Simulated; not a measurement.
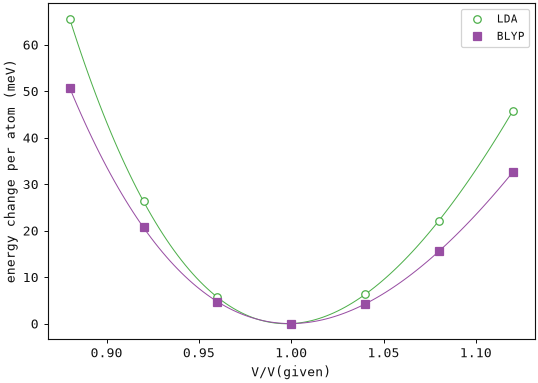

How it was computed, with an electronic-structure code: plane-wave DFT, scalar-relativistic PAW made under PBE with cores redone for the functional, no dispersion; the given relaxed cell is scaled uniformly, energy at zero smearing counts from the unscaled cell, pressure at the given Fermi-Dirac smearing is positive in compression. All runs: no spin polarisation.

```
       setting   value
   wave cutoff  420 eV
smearing width  0.1 eV
```

Energy change per atom against V/V(given), with one curve for each functional, for Al (space group P6/mmm).

Settings that differ: LDA: k mesh 9×9×13; BLYP: k mesh 9×9×12; V(given) differs: LDA 16.48 Å³/atom, BLYP 18.49 Å³/atom.

The fitted equilibrium volumes, smallest first, are LDA 16.44, BLYP 18.49 Å³/atom. The fitted bulk moduli, smallest first, are BLYP 48.3, LDA 73.2 GPa.

Cost: 14 timed runs behind this (inputs of 3 atoms) took 0.95 to 1.4 s of wall time each (median 1.1 s), on 2 threads of Arm Neoverse V2 (where recorded). Some hosts were shared, and the program was a development build.
